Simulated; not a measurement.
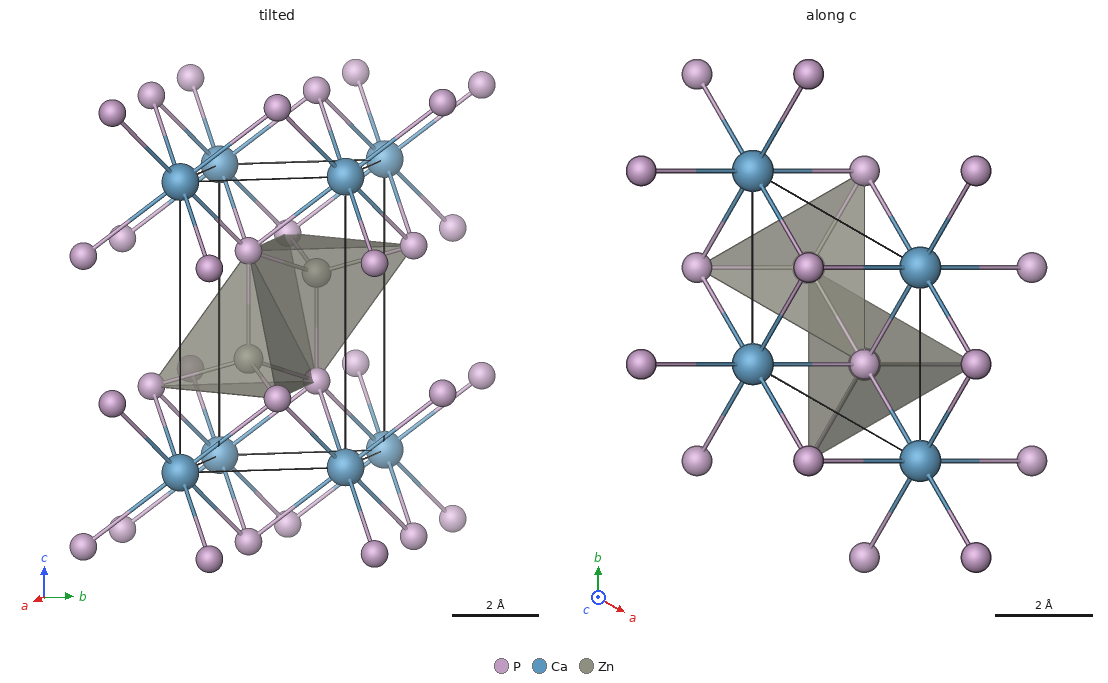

A polyhedral rendering, viewed slightly off an axis and along the c axis. The parallelepiped is the conventional unit cell. A few atoms beyond the faces are included.

CaZn$_{2}$P$_{2}$, space group P-3m1 (No. 164), a = 4.03 Å, b = 4.03 Å, c = 6.82 Å, α = 90.00°, β = 90.00°, γ = 120.00°.

Electronic-structure method: DFT, PAW plane waves, PBE+U. Parameters: plane-wave cutoff 420 eV, a 7×7×4 mesh of k-points, cold smearing of 0.066 eV, U_eff = 1.96 eV on P p, no spin polarisation.

### Predict the gap.

A semiconductor at this level, with a gap of 1.29 eV on the k-mesh (the true edges may lie between mesh points, so the gap can be somewhat smaller).

The starting point was a generated cell, made by putting these elements into a known structure type (the compound may or may not exist in this form). The structure drawn was relaxed with DFT, PAW plane waves, PBE+U.

Timing: the run behind this (5 atoms in its input) took 45 s of wall time on 2 threads of Arm Neoverse V1. The command was `dft run input.yaml --threads 2 --pin off --max-ram 3584MiB --backend cpu --events-out ev --progress --plain --runs-dir out`. The host was shared, and the program was a development build.
